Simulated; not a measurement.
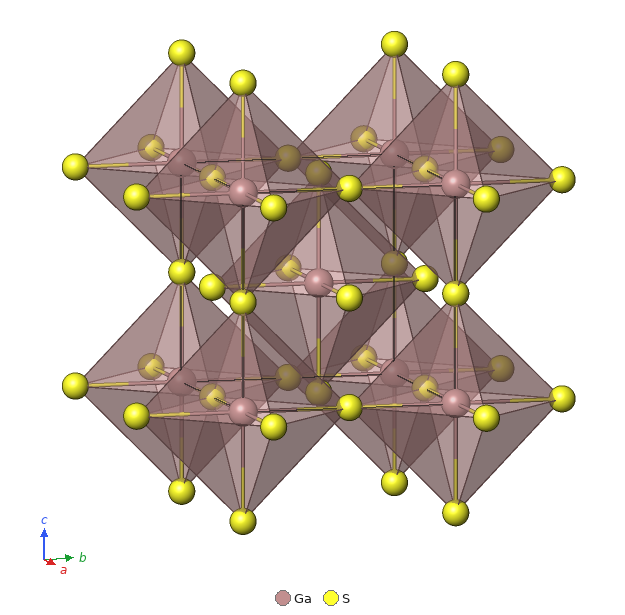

Structure drawing (polyhedral), viewed slightly off an axis. The frame is the conventional unit cell; atoms at its boundary are shown with their periodic copies. Some atoms of the next cells are drawn as well. Cell: a = 5.19 Å, b = 5.19 Å, c = 5.19 Å, α = 90.00°, β = 90.00°, γ = 90.00°.

Provenance: a random cell made by a generator, so it need not be a real form of the compound. Earlier steps of the study may have refined or changed the cell and positions. It was run through an electronic-structure code as a DFT input.

Q: What is this?

A: Chemical formula GaS$_{3}$. The lattice is body-centred cubic and the space group Im-3m (No. 229). The cell comprises 2 formula units: 2 Ga, 6 S. The polyhedra are GaS6 octahedra; they share corners. The coordination shell of Ga holds six S in an octahedral arrangement at about 2.6 Å. S is linked to two Ga in a linear arrangement at about 2.6 Å. The bonds build a three-dimensional framework.

Level of theory: DFT PBE, scalar-relativistic, plane waves, PAW. Settings were plane waves up to 420 eV, k-points about 0.14 Å⁻¹ apart, Gaussian smearing of 0.1 eV, no spin polarisation.

Q: What does the calculation say: metal or gapped?

A: No gap: in this calculation bands cross the Fermi level.

Q: How are the electrons shared out in a Bader analysis?

A: Ga +1.01 e; S -0.34 e.

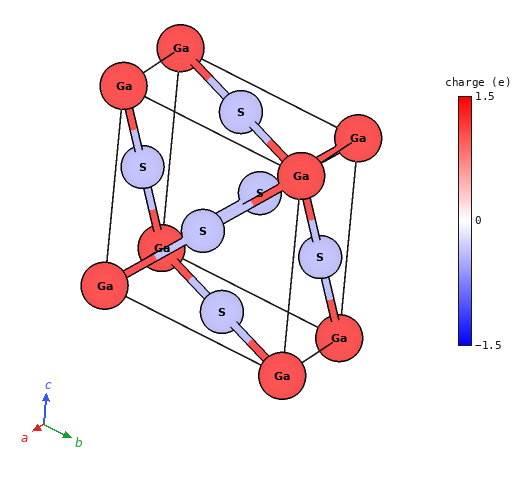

The atoms coloured by those charges. The run's cell of 4 atoms is drawn, so axes and origin can differ from the first picture.

Q: Is the structure in equilibrium?

A: Yes. All forces vanish to within 0.01 eV/Å. The pressure is 0.0 GPa, close to zero.

The PBE single point behind this (4 atoms in its input) took 27 s on one thread of Intel Xeon 6975P-C (Granite Rapids), with a peak memory of 0.43 GiB. The command was `dft run input.yaml --threads 1 --pin off --max-ram 2560MiB --backend cpu --events-out ev --progress --plain --runs-dir out`. The host was shared, so the time is rough. The program was a development build.
